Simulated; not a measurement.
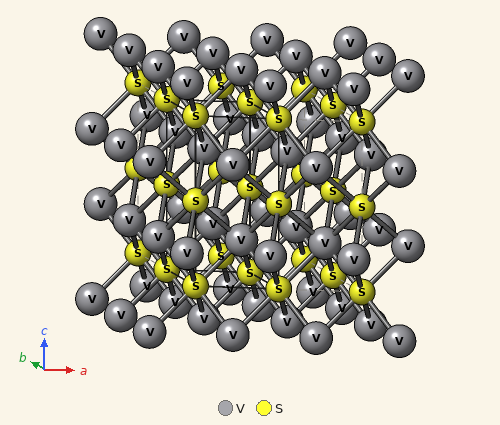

VS (space group P6_3/mmc, No. 194): the geometry relaxed with the program, DFT PBEsol, scalar-relativistic, plane waves, PAW; the starting structure was generated, so it need not be a known form of this composition.

Bonds are taken as S–V below 2.7 Å. Simplification: prune 0- and 1-connected atoms, fold 2-connected ones into links.

**What kind of net remains, and which atoms are its nodes?**

A binodal (6,6)-connected, three-periodic net: V is a 6-connected node; S is a 6-connected node, in the ratio 1:1.

**Which named net is it?**

It is the nia net, known from NiAs.

**Is the net interpenetrated?**

It is a single net, without interpenetration.

**How many nodes does the smallest cycle have?**

Four.

The simplified net, drawn on the atoms' positions. Nodes are coloured by element. Short stubs are edges that leave the cut-out.

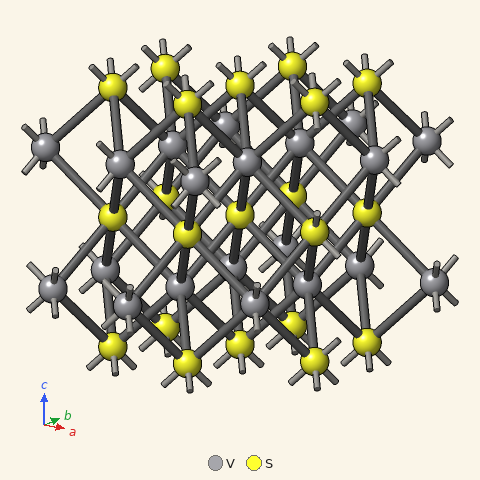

Timing: a run of the PBEsol cell relaxation behind this (4 atoms in its input) took 30 s (wall time) on 2 threads of Arm Neoverse V2. The host was shared with other jobs. The program was a development build.
